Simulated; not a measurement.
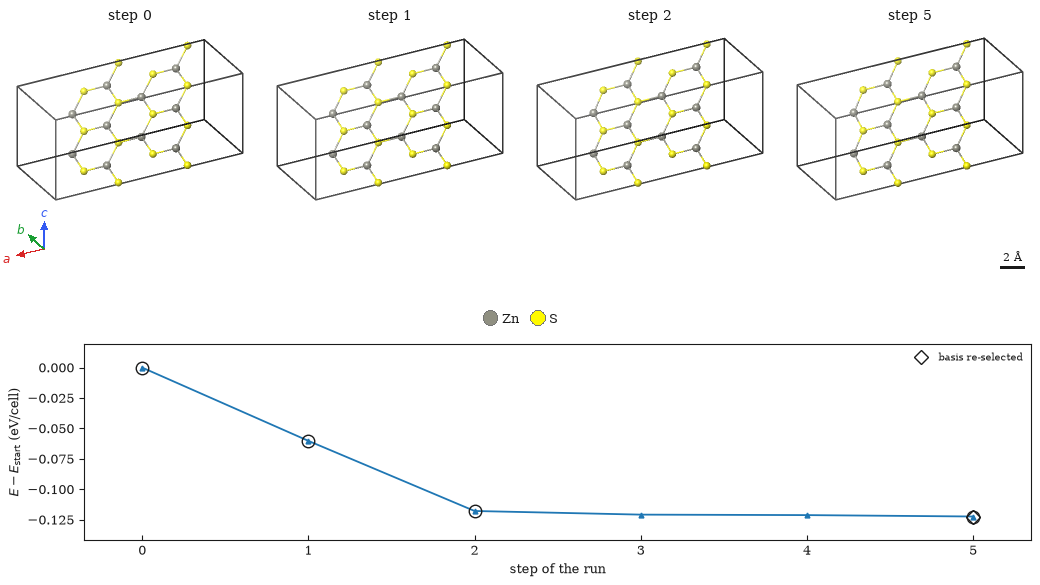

Frames of a relaxation of a wire of composition ZnS, marked on the history of the run. A ball-and-stick model of the 2 repeat of the cell, with the vacuum cut short, seen from a free direction.

Case: zigzag ribbon, 4 formula units a period.

These are results of DFT PBE, scalar-relativistic, plane waves, PAW, not measurements. (plane-wave cutoff 420 eV; k-point mesh 1 × 1 × 14; occupations gaussian; smearing width 0.05 eV; no spin polarisation; cell relaxed at fixed a, b, alpha, beta, gamma; force threshold 0.02 eV/Å; at most 45 steps)

**Describe the path.**

Over 4 accepted moves (5 points after the start) the energy falls by 0.122 eV per cell of the calculation. The largest force component goes from 0.85 to 0.005 eV/Å. At 1 point the geometry stayed and the basis and grid were re-selected for the new cell (energy shift of 1.2 meV per cell of the calculation at most each time). The atom that moves furthest relative to the centre of the atoms is a Zn atom (0.13 Å). By element the largest moves are Zn 0.13 Å, S 0.08 Å. Along the periodic axis the drawn cell goes c 7.772 → 7.921 Å (+1.9 %). Some distances before and after: S–Zn 2.244 → 2.367 Å, S–Zn 2.244 → 2.340 Å, S–Zn 2.244 → 2.184 Å, S–Zn 2.244 → 2.223 Å. Bond angles that change, for instance: S–Zn–S 120.0° → 130.1°, Zn–S–Zn 120.0° → 130.1°, S–Zn–S 120.0° → 126.0°. The run took 63 s on 4 threads of Intel(R) Xeon(R) Platinum 8488C (Sapphire Rapids) (shared host), peak memory 1.2 GiB. From step 0 to 1: a Zn atom moves most (0.04 Å), energy −60.2 meV per cell of the calculation. From step 1 to 2: a Zn atom moves most (0.07 Å), energy −57.6 meV per cell of the calculation. From step 2 to 5: an S atom moves most (0.02 Å), energy −4.5 meV per cell of the calculation.

```
step  E − E(0), meV/atom  largest force component, eV/Å                      note
   0                0.00                         0.8520                          
   1               -7.52                         0.6015                          
   2              -14.73                         0.1712                          
   3              -15.10                         0.0521                          
   4              -15.15                         0.0050                          
   5              -15.29                         0.0050  same geometry, new basis
```

Limits of the set-up: the k-point mesh is coarse for a cell with partly filled bands.
